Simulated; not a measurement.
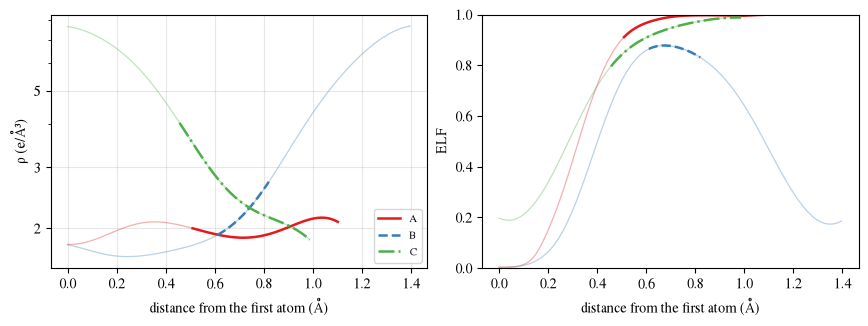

The picture shows: H$_{4}$CO (amorphous cell). Valence electron density and ELF along straight lines between neighbouring atoms. Thin, pale parts lie inside the atomic spheres.

Not relaxed (largest force component 0.3 eV/Å).

The calculation used DFT LDA, scalar-relativistic, plane waves, PAW.

The density is the valence pseudo-density of a PAW calculation; it isn't the true density close to the nuclei.

Which curve belongs to which contact (C–H, C–O and O–H)? The first atom named is at distance zero.

Curve A: C–H (1.10 Å): ρ at the midpoint is about 2 e/Å³; the ELF climbs to about 1 towards the hydrogen, as it does in any bond to H; an ordinary covalent bond to hydrogen. Curve B: C–O (1.40 Å): ρ at the midpoint is about 2.1 e/Å³; the ELF peaks at about 0.90 between the atoms (a polar covalent bond). Curve C: O–H (0.99 Å): the density is about 3.7 e/Å³ at the midpoint; the ELF climbs to about 1 towards the hydrogen: an ordinary covalent bond to hydrogen.

The LDA relaxation behind this (36 atoms in its input) took 33 s of wall time on one thread of Arm Neoverse V2, with a peak memory of 0.38 GiB. Command: `dft run input.yaml --threads 1 --pin off --max-ram 3072MiB --backend cpu --events-out ev --progress --plain --runs-dir out`. The host was shared, and the program was a development build.
